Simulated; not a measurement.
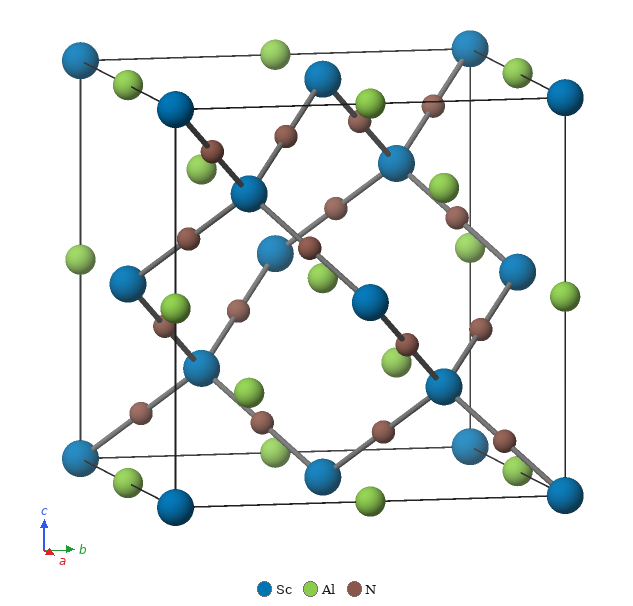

A ball-and-stick rendering, viewed slightly off an axis. Lines trace the edges of the conventional unit cell. Cell: a = 9.39 Å, b = 9.39 Å, c = 9.39 Å, α = 90.00°, β = 90.00°, γ = 90.00°.

Origin of the cell: a random cell made by a generator, so it need not be a real form of the compound. Earlier steps of the study, as a rule a relaxation of our own, may have changed the cell and positions, so they can lie some per cent off the listed ones. The program was used for an electronic-structure calculation on it.

### State composition, symmetry and coordination.

This is ScAlN2. The space group is Fd-3m (No. 227); the lattice is face-centred cubic. One cell contains 8 Sc, 8 Al, 16 N, 32 atoms in all. Around each Sc lie four N in a tetrahedral arrangement at about 2.0 Å. Each N has two Sc in a linear arrangement at about 2.0 Å. The bonds build a three-dimensional framework; Al atoms stand without bonds in the drawing.

Setup: DFT PBE, scalar-relativistic, plane waves, PAW; a cutoff energy of 420 eV, k-points about 0.14 Å⁻¹ apart, Gaussian smearing of 0.1 eV, collinear spins.

### Which atoms carry magnetic moments in this run, and how do they order?

The state reached has parallel main moments. Sizes: N 0.8 μB; net moment 4.0 μB in the run's cell of 8 atoms.

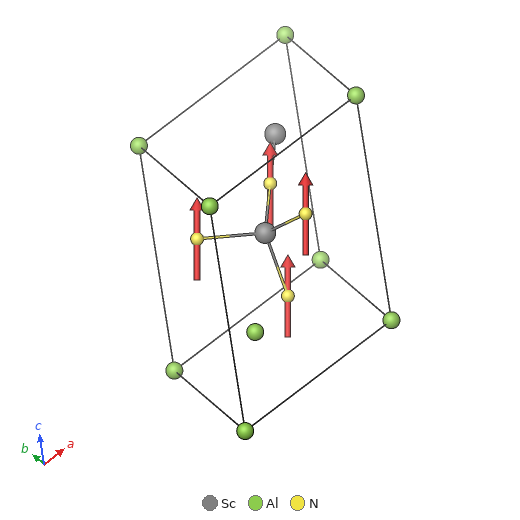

Site moments above 0.25 μB as arrows, small induced ones on non-metal atoms left out (red along the largest or up, blue against, purple across). The run's cell of 8 atoms is drawn, so axes and origin can differ from the first picture.

### What does the calculation say: metal or gapped?

No gap: in this calculation bands cross the Fermi level.

### Give the Bader charge of each element.

Sc +1.80 e; Al +0.53 e; N -1.17 e.

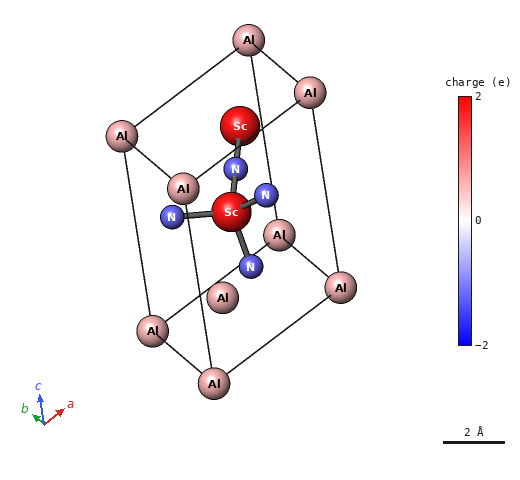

The atoms coloured by those charges. The run's cell of 8 atoms is drawn, so axes and origin can differ from the first picture.

### Has the structure come to rest?

Yes. All forces vanish to within 0.01 eV/Å. The pressure is 0.0 GPa, close to zero.

Timing: the run behind this (8 atoms in its input, 2 SCF iterations) took 2.3 min (wall time) on one thread of Arm Neoverse V2, with a peak memory of 0.92 GiB. Command: `dft run input.yaml --threads 1 --pin off --max-ram 2560MiB --backend cpu --events-out ev --progress --plain --runs-dir out`. The host was shared, and the program was a development build.
